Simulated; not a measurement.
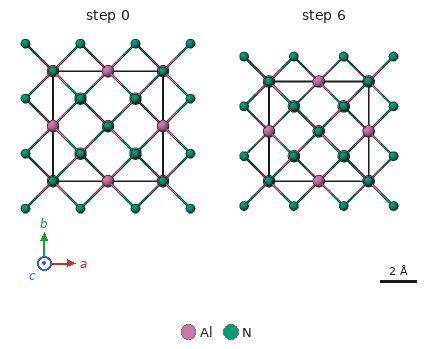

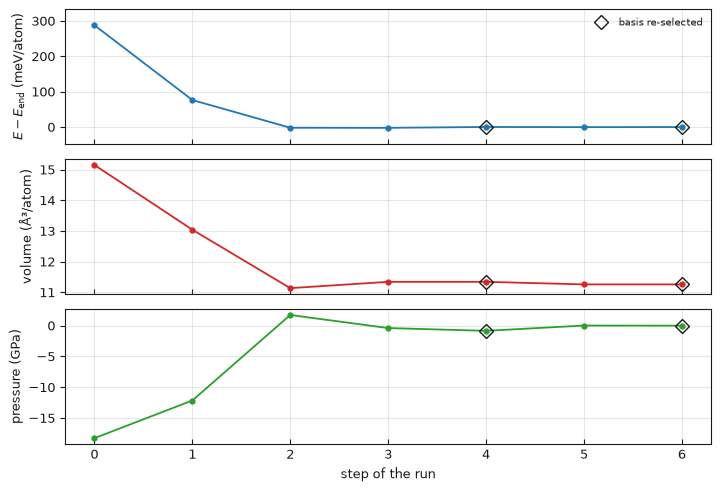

First and last geometry of a relaxation of crystalline AlN (a generated structure, set up in Fd-3m) (coarse preliminary run), with the history of the run. Style: ball-and-stick. Shown: the conventional cell (4 times the calculation's cell), along the c axis. Lengths and directions refer to the drawn axes.

All numbers below come from an electronic-structure code, DFT PBE, scalar-relativistic, plane waves, PAW.

Input file:
```yaml
crystal:
  lattice:
    - [0.0, 3.11776987, 3.11776987]
    - [3.11776987, 0.0, 3.11776987]
    - [3.11776987, 3.11776987, 0.0]
  atoms:
    - { symbol: Al, position: [0.75, 0.75, 0.75] }
    - { symbol: Al, position: [0.5, 0.5, 0.5] }
    - { symbol: "N", position: [0.0, 0.0, 0.0] }
    - { symbol: "N", position: [0.25, 0.25, 0.25] }
basis:
  ecutwfc: 420
kpoints:
  mp_grid: { grid: [6, 6, 6] }
hamiltonian:
  xc: pbe
scf:
  occupations: { method: gaussian, width: 0.1 }
  lower_state_search: "off"
output:
  forces: true
  stress: true
  eigenvalues: true
relax:
  adjacent_minimum: "off"
  f_tol: 0.04
  max_steps: 70
  cell: { stress_tol: 0.4 }
```

Launched with:
```bash
dft run input.yaml --threads 1 --pin off --max-ram 2560MiB --backend cpu --events-out ev --progress --plain --runs-dir out
```

Question: Did the run converge, and what did it change?

Answer: It converged. The atoms keep their places relative to the cell (all moves are under 0.005 Å). Cell: a = b = c 6.236 → 5.648 Å (−9.4 %). Volume −25.7 %. Some distances before and after: Al1–N3 2.700 → 2.446 Å, Al1–Al2 2.700 → 2.446 Å. The space group stays Fd-3m (No. 227). The energy falls by 288 meV per atom in 4 accepted moves (6 points after the start). All forces vanish by symmetry, so only the cell relaxes. Pressure: −18.26 GPa at the start and −0.01 GPa at the end. The SCF was repeated twice at an unchanged geometry on a basis and grid sized afresh for the cell, which shifted the energy by 2.4 meV per atom at most.

| step | E − E(0), meV/atom | pressure, GPa | volume, Å³/atom | note |
| --- | --- | --- | --- | --- |
| 0 | 0.00 | -18.26 | 15.153 |  |
| 1 | -211.69 | -12.15 | 13.043 |  |
| 2 | -290.06 | 1.72 | 11.139 |  |
| 3 | -290.33 | -0.40 | 11.344 |  |
| 4 | -287.92 | -0.85 | 11.344 | same geometry, new basis |
| 5 | -288.34 | 0.01 | 11.261 |  |
| 6 | -288.12 | -0.01 | 11.261 | same geometry, new basis |

Timing: the PBE cell relaxation behind this (4 atoms in its input) took 12 s of wall time on one thread of Intel Xeon at 2.7 GHz, with a peak memory of 0.33 GiB. The host was shared with other jobs. The program was a development build.
